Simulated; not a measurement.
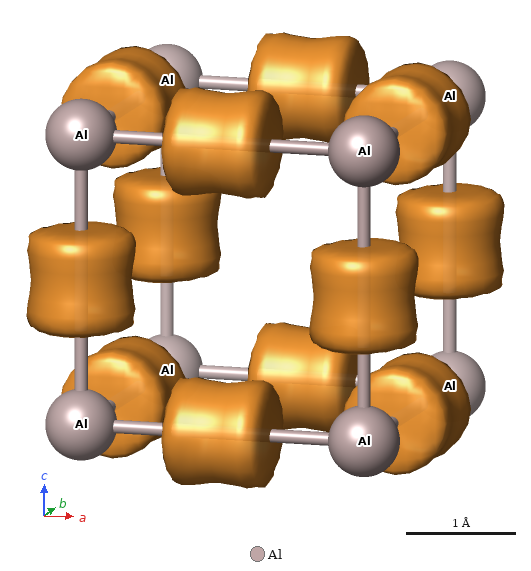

Figure. Al. Isosurface of the ELF at 0.7 (orange), seen slightly off an axis. Only the valence region is drawn (cores and ρ < 0.01 e/Å³ removed). Sticks mark near contacts.

Space group Pm-3m; set up as Al, simple cubic; a generated structure, not necessarily the stable one; computed without spin polarisation.

Computed with DFT, HSE06, plane waves (420 eV) with PAW, scalar-relativistic.

Core electrons are frozen (PAW), and the valence fields are smoothed inside the atomic spheres.

```xyz
1
Lattice="2.7218 0.0000 0.0000 0.0000 2.7218 0.0000 0.0000 0.0000 2.7218" Properties=species:S:1:pos:R:3 pbc="T T T"
Al    0.0000    0.0000    0.0000
```

**What do the ELF domains correspond to?**

At this value the surface marks out three regions between bonded Al–Al atoms, counted in one cell of 1 atoms. Regions shared between cells count once. Along the contacts the grid gives the following. Al–Al (2.72 Å): the ELF peaks at about 0.80 between the atoms.

Time and hardware: the run behind this needed 2.2 s (wall time) on 4 threads of Intel Xeon Platinum 8488C (Sapphire Rapids), with a peak memory of 0.54 GiB. The host was shared, and the program was a development build.
